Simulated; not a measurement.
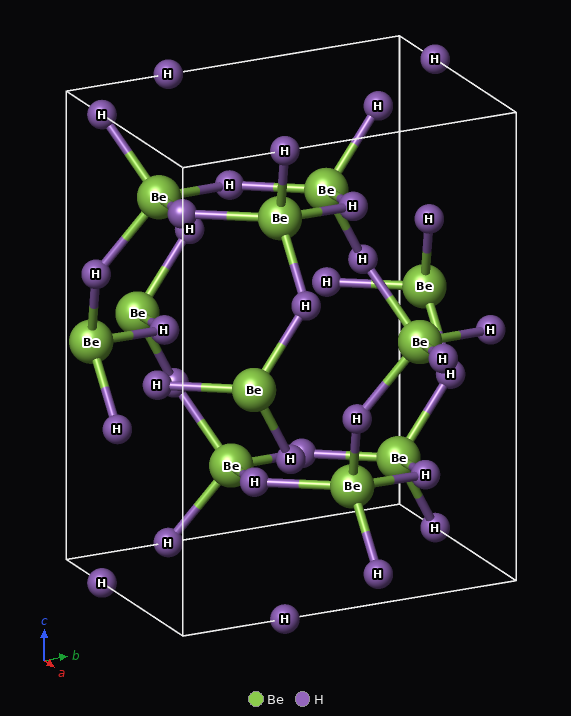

An orthographic ball-and-stick view of the structure, slightly off an axis. The frame is the conventional unit cell; atoms at its boundary are shown with their periodic copies. Cell: a = 6.59 Å, b = 6.59 Å, c = 6.71 Å, α = 90.00°, β = 90.00°, γ = 120.00°.

It derives from a structure type filled with these elements by a generator (whether the compound takes this form wasn't checked). Earlier steps of the study may have refined or changed the cell and positions. It went into a calculation with the program.

**Describe the arrangement of the atoms.**

Formula: BeH2. The structure has R32 (No. 155) symmetry and a rhombohedral (trigonal R) lattice. In the cell are 9 Be, 18 H, which makes 9 formula units. Each Be atom has four H in a distorted tetrahedral arrangement at about 1.4 Å around it. H is surrounded by two Be in a bent arrangement at about 1.4 Å. The bonds build a three-dimensional framework.

The calculation: DFT PBE, scalar-relativistic, plane waves, PAW, with 420 eV cutoff, k-points about 0.24 Å⁻¹ apart, Gaussian smearing of 0.02 eV, no spin polarisation.

**Classify it as metallic or gapped, with the value.**

An insulator at this level, with a gap of 4.96 eV, indirect.

**Give the Bader charge of each element.**

Be +1.61 e; H -0.81 e.

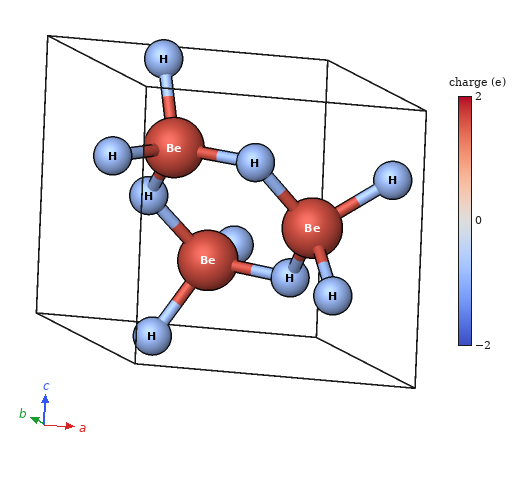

The atoms coloured by those charges. The run's cell of 9 atoms is drawn, so axes and origin can differ from the first picture.

**Is the structure in equilibrium?**

Yes. All forces vanish to within 0.01 eV/Å. The pressure is 0.0 GPa, close to zero.

Timing: the PBE single point behind this (9 atoms in its input) needed 94 s (wall time) on one thread of Arm Neoverse V2, with a peak memory of 0.36 GiB. Launch command: `dft run input.yaml --threads 1 --pin off --max-ram 2560MiB --backend cpu --events-out ev --progress --plain --runs-dir out`. The host was shared, and the program was a development build.
